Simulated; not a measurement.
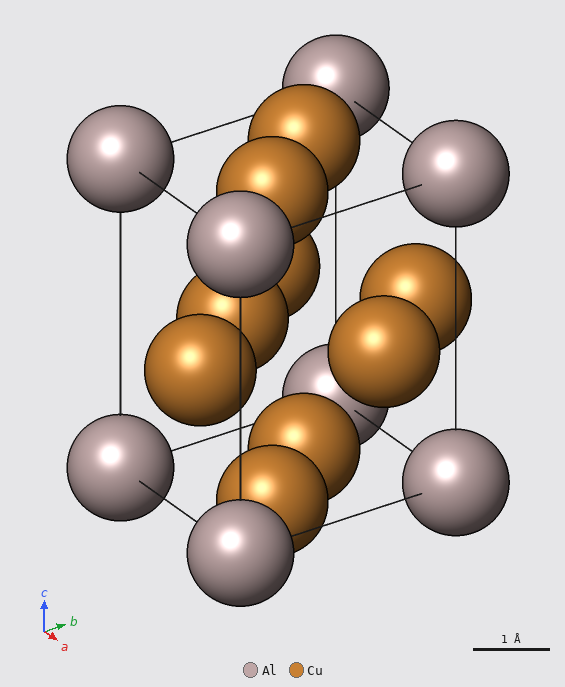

Spheres-only representation of a periodic structure, projected slightly off an axis. Thin lines show the conventional unit cell, with boundary atoms drawn in all their periodic places. Cell: a = 4.49 Å, b = 4.49 Å, c = 4.23 Å, α = 90.00°, β = 90.00°, γ = 120.00°.

The cell started as a structure type filled with these elements by a generator (whether the compound takes this form wasn't checked). Earlier steps of the study, as a rule a relaxation of our own, may have changed the cell and positions, so they can lie some per cent off the listed ones. It went into a calculation with the program.

### Characterise what is shown.

The material is AlCu$_{5}$. Space group: P-62m (No. 189). Lattice: primitive hexagonal. Cell content 1 Al, 5 Cu; Z = 1. Al is linked to twelve Cu in an anticuboctahedral arrangement at about 2.6 Å. Cu takes two kinds of site: 3g with ten Cu and two Al in an anticuboctahedral arrangement (about 2.6 Å to Cu, 2.6 Å to Al); 2c with nine Cu and three Al in an anticuboctahedral arrangement (about 2.6 Å to Cu, 2.6 Å to Al).

Electronic-structure method: DFT PBE, scalar-relativistic, plane waves, PAW. Parameters: plane waves up to 420 eV, 12×12×10 k-points, Gaussian smearing of 0.1 eV, no spin polarisation.

### What is the electronic character?

No gap: in this calculation bands cross the Fermi level.

### How are the electrons shared out in a Bader analysis?

Al +1.44 e; Cu -0.37 to -0.23 e.

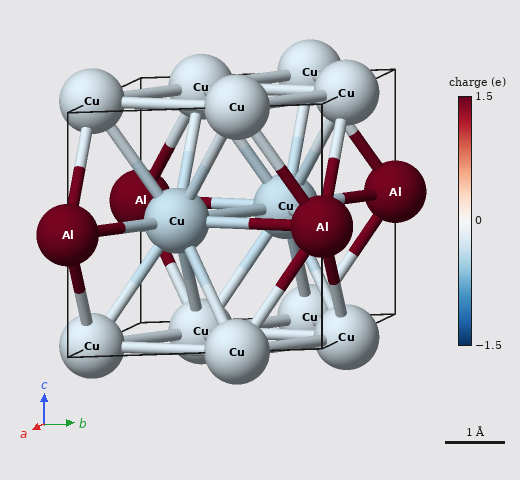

The atoms coloured by those charges. The run's cell of 6 atoms is drawn, so axes and origin can differ from the first picture.

### Is this the optimised geometry for these settings?

Yes. All forces vanish to within 0.01 eV/Å. The pressure is 0.0 GPa, close to zero.

Timing: the PBE single point behind this (6 atoms in its input) took 6.3 min of wall time on one thread of Intel Xeon at 2.5 GHz (Skylake/Cascade Lake), with a peak memory of 0.83 GiB. The command was `dft run input.yaml --threads 1 --pin off --max-ram 2560MiB --backend cpu --events-out ev --progress --plain --runs-dir out`. The host was shared, and the program was a development build.
